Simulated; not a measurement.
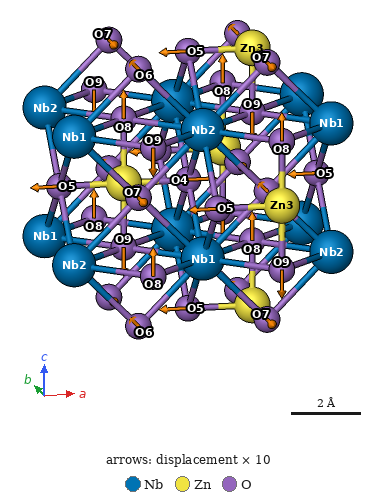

A relaxation of crystalline Nb₂ZnO₆ (a generated structure, set up in Fm-3m) (coarse preliminary run). The starting structure is drawn; orange arrows show the displacements (the part carried along by the change of the cell is left out), 10 times their true length.

Style: ball-and-stick. Shown: the atoms within 5.0 Å of the atom that moves most (axes of the conventional cell (4 times the calculation's cell)), slightly off an axis. Lengths and directions refer to the drawn axes.

The calculation used DFT PBE, scalar-relativistic, plane waves, PAW. Set-up: plane-wave cutoff 420 eV; k-point mesh 4 × 4 × 4; occupations gaussian; smearing width 0.1 eV; no spin polarisation; cell and atoms relaxed; force threshold 0.04 eV/Å; at most 70 steps.

Question: Which element moves most?

Answer: Oxygen: up to 0.089 Å, against 0.000 Å for niobium.

Question: What happened in the run?

Answer: After 5 accepted moves (7 points after the start) the energy has fallen by 382 meV per atom. The largest force component goes from 0.11 to 0.0015 eV/Å. Pressure: −28.82 GPa at the start and 0.00 GPa at the end. The SCF was repeated twice at an unchanged geometry on a basis and grid sized afresh for the cell, which shifted the energy by 4.3 meV per atom at most. The largest moves relative to the cell, 0.089 Å, are those of O4, O5, O6, O7, O8 and O9. O4 goes along +a. Nb and Zn stay in place. The drawn cell changes as follows: a = b = c 7.722 → 7.024 Å (−9.0 %); the volume changes by −24.7 %. Near-neighbour distances that change, for instance: Nb1–O4 2.730 → 2.485 Å, Zn3–O4 1.930 → 1.845 Å. Bond angles that change, for instance: Nb1–O7–Nb1 180.0° → 175.9°, Nb1–O7–Zn3 90.0° → 87.9°. The space group stays Fm-3m (No. 225). The run took 48 s on 1 thread of Arm Neoverse N1 (shared host), peak memory 0.46 GiB.
